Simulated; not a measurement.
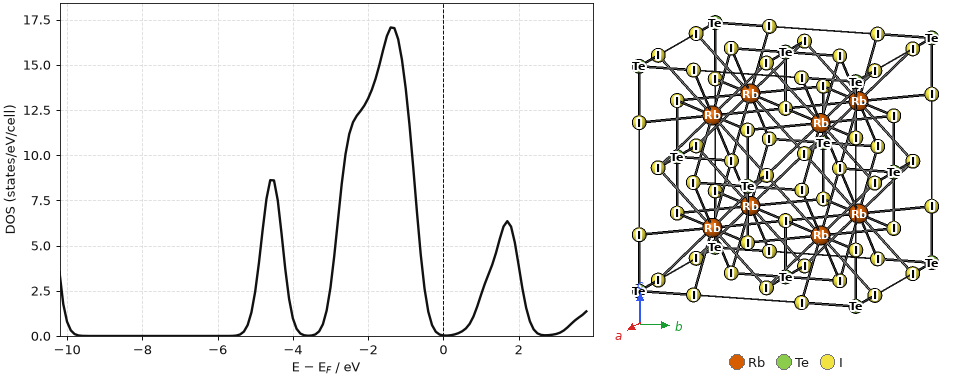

Density of states, beside the structure. Energies are counted from the Fermi level. The DOS curve is built from the levels of the k mesh with Gaussians 0.55 eV wide, which also blur the band edges; ripples of that width can come from the mesh.

System: Rb2TeI6, space group Fm-3m, 9 atoms in the primitive cell, relaxed with r2SCAN.

```cif
data_structure
_symmetry_space_group_name_H-M 'P 1'
_symmetry_Int_Tables_number 1
_cell_length_a 8.3228
_cell_length_b 8.3228
_cell_length_c 8.3228
_cell_angle_alpha 60.000
_cell_angle_beta 60.000
_cell_angle_gamma 60.000
_cell_volume 407.66
loop_
_atom_site_label
_atom_site_type_symbol
_atom_site_fract_x
_atom_site_fract_y
_atom_site_fract_z
_atom_site_occupancy
Rb1 Rb 0.25000 0.25000 0.25000 1
Rb2 Rb 0.75000 0.75000 0.75000 1
Te1 Te 0.00000 0.00000 0.00000 1
I1 I 0.25058 0.74942 0.74942 1
I2 I 0.25058 0.74942 0.25058 1
I3 I 0.74942 0.25058 0.74942 1
I4 I 0.74942 0.25058 0.25058 1
I5 I 0.74942 0.74942 0.25058 1
I6 I 0.25058 0.25058 0.74942 1
```

Computed with an electronic-structure code: PBE, built-in PAW set, no spin polarisation, no spin-orbit coupling, 4×4×4 k mesh, 420 eV cutoff, Fermi-Dirac smearing of 0.02 eV.

**Metal or insulator, going by the density of states?**

There is a gap; over the k points computed it is 1.27 eV (indirect; the smallest direct gap on the k mesh is 1.63 eV).

**Where is the tallest peak of the filled states in the window?**

Within the window shown, the tallest peak of the filled states lies 0.8 eV under the valence-band top, at about 17 states per eV and cell.

Spin-orbit coupling is left out, which matters for I and Te. LDA, GGA and most meta-GGA functionals understate gaps. The cell was built by a generator and needn't be a form met in nature.

The PBE band structure behind this (9 atoms in its input) needed 27 s on 4 threads (processor not recorded). Command: `dft run input.yaml --threads 4 --pin off --max-ram 5529MiB --backend cpu --events-out ev --progress --plain --runs-dir out`. The program was a development build.
